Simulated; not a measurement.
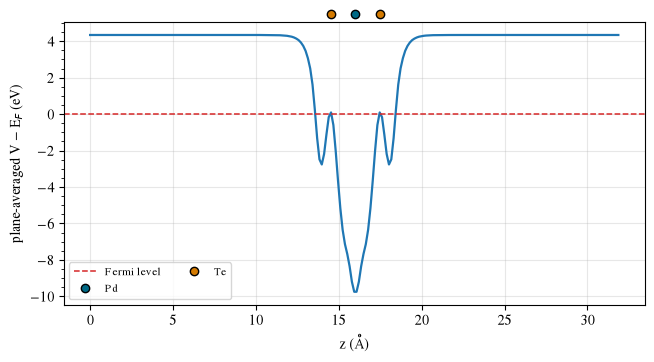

Figure. Te2Pd (slab). Plane average of the electrostatic potential (local pseudopotential plus Hartree) felt by an electron across the slab. Circles mark the heights of the atoms.

Not relaxed (largest force 0.4 eV/Å).

Level of theory: DFT PBE+D3(BJ), scalar-relativistic, plane waves, PAW.

**Read off the work function of this surface.**

The potential is flat in the vacuum, 4.34 eV above the Fermi level; this is the work function, the same on both faces.

**What are the slab's thickness and the vacuum gap?**

The outermost nuclei are 3.0 Å apart, in 3 atomic planes; the rest of the cell's height, 29.0 Å, is vacuum.

The PBE+D3(BJ) single point behind this (3 atoms in its input) took 23 s on one thread of Intel Xeon Platinum 8488C (Sapphire Rapids), with a peak memory of 0.63 GiB. The host was shared, and the program was a development build.
